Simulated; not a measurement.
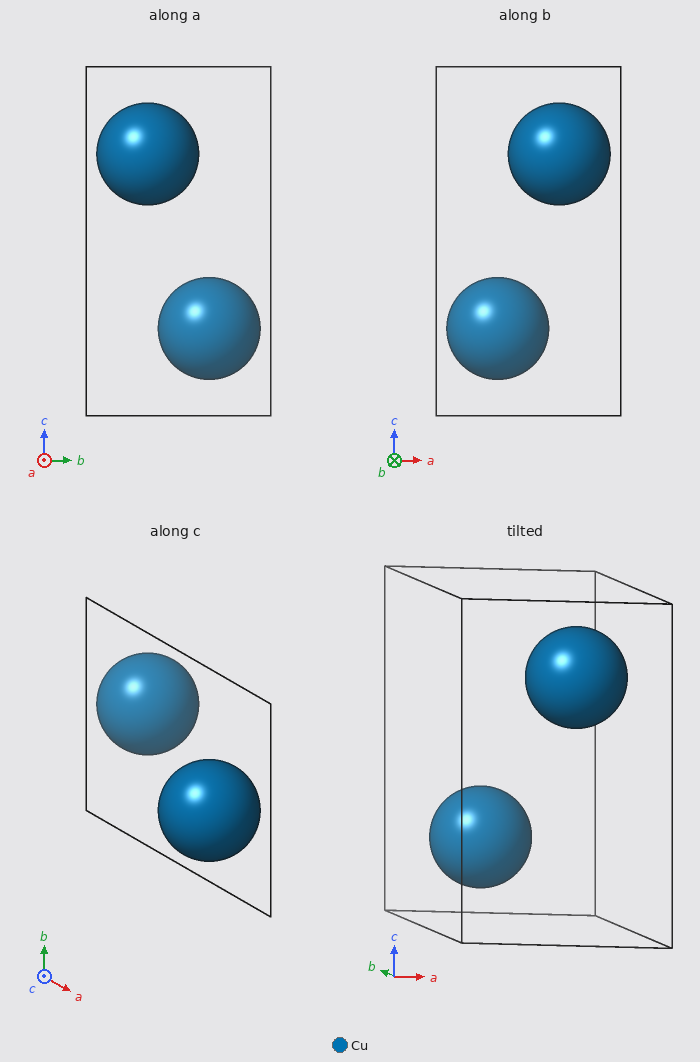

The structure above is drawn in spheres-only style and viewed along the a axis, along the b axis, along the c axis and slightly off an axis. The conventional unit cell is drawn as a box.

Lattice parameters: a = 2.617 Å, b = 2.617 Å, c = 4.290 Å, α = 90.00°, β = 90.00°, γ = 120.00°.

### Give the atomic positions as a table of Wyckoff sites.

Space group P6_3/mmc (No. 194).
| atom | site | x | y | z |
| --- | --- | --- | --- | --- |
| Cu | 2c | 0.3333 | 0.6667 | 0.2500 |

The structure was taken from a structure type filled with this element by a generator (whether the element takes this form wasn't checked). This is the structure after a relaxation with DFT, BLYP, plane waves (420 eV) with PAW, scalar-relativistic.

Time and hardware: the BLYP relaxation behind this (2 atoms in its input) needed 7.5 s of wall time on 2 threads of Intel Xeon Platinum 8559C (Emerald Rapids). The host was shared, so the time is rough. The program was a development build.
